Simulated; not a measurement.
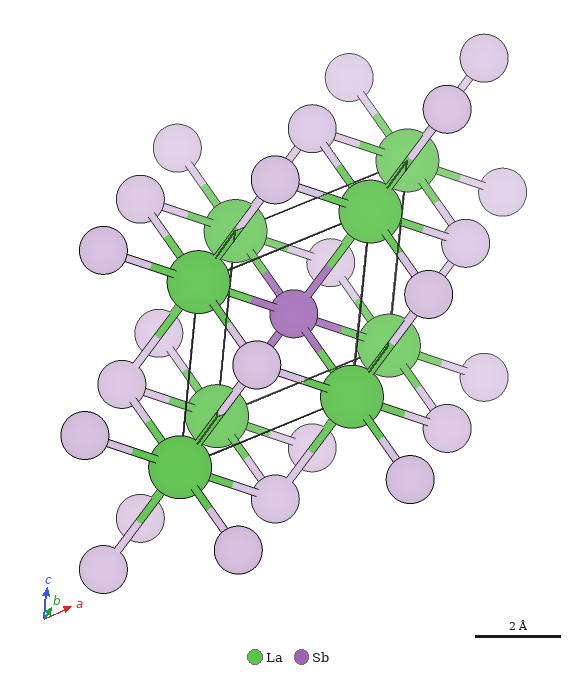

We look at a ball-and-stick model of the crystal slightly off an axis. Lines trace the edges of the simulation cell. Outside the box, the atoms bonded to those within are drawn, in fainter colours.

```
CELL_PARAMETERS angstrom
0.00000 3.21546 3.21546
3.21546 0.00000 3.21546
3.21546 3.21546 0.00000
ATOMIC_POSITIONS crystal
La 0.00000 0.00000 0.00000
Sb 0.50000 0.50000 0.50000
```

The numbers come from DFT, PAW plane waves, r2SCAN, spin-orbit, using wavefunction cutoff 500 eV, the zone sampled with 7×7×7 points, Fermi-Dirac smearing of 0.01 eV, no moments seeded, so the run stays non-magnetic, spinor wavefunctions.

> What are the atomic charges by Bader's partition?

La +1.57 e; Sb -1.57 e.

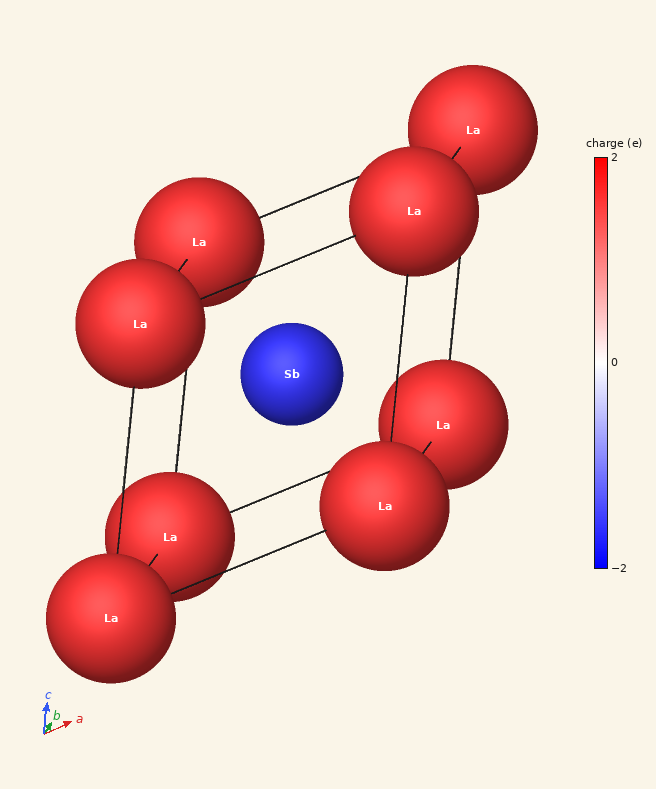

The atoms coloured by those charges.

The geometry is that of a generated cell, made by putting these elements into a known structure type (the compound may or may not exist in this form), without relaxation. It went into a calculation with the program.

Cost: the run behind this (2 atoms in its input) took 35 s on 2 threads (processor not recorded). The program was a development build.
